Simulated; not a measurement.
This input was run:

```
crystal:
  lattice:
    - [4.2517450442, 0.0, 0.0]
    - [-2.1258725221, 3.6821192187, 0.0]
    - [0.0, 0.0, 7.2115659412]
  atoms:
    - { symbol: Ca, position: [0.0, 0.0, 0.0] }
    - { symbol: I, position: [0.3333333333, 0.6666666667, 0.259291113] }
    - { symbol: I, position: [0.6666666667, 0.3333333333, 0.740708887] }
kpoints:
  mp_grid: { grid: [6, 6, 4] }
  band_path:
    path:
      - [0.0, 0.0, 0.0]
      - [0.5, 0.0, 0.0]
      - [0.3333333333, 0.3333333333, 0.0]
      - [0.0, 0.0, 0.5]
      - [0.5, 0.0, 0.5]
      - [0.3333333333, 0.3333333333, 0.5]
    npoints: 1
hamiltonian:
  xc: pbe
scf:
  occupations: { method: fermi_dirac, width: 0.02 }
  n_extra_bands: 4
output:
  forces: true
  stress: true
  eigenvalues: true
```

Predict the main features of the density of states.

There is a gap; over the k points computed it is 3.32 eV (indirect; the smallest direct gap is 4.02 eV). The upper group of valence states starts about 3.0 eV under the valence-band top, with a gap beneath it; it holds about 12 electrons a cell. Within the window shown, the tallest peak of the filled states lies 0.9 eV under the valence-band top, at about 9.2 states per eV and cell.

Spin-orbit coupling is left out, which matters for I.

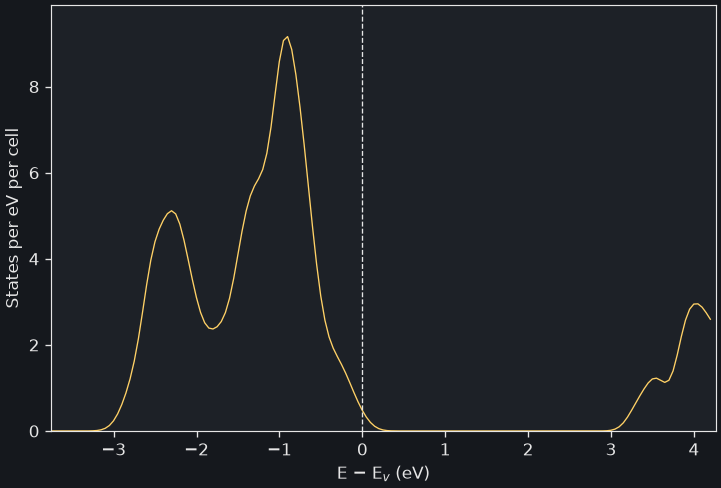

Density of states. Energies are counted from the top of the valence band. The curve is built from the levels of the k mesh with Gaussians 0.3 eV wide, which also blur the band edges.

Run time: the PBE single point behind this (3 atoms in its input) took 2 s (wall time) on 4 threads (processor not recorded). The program was a development build.
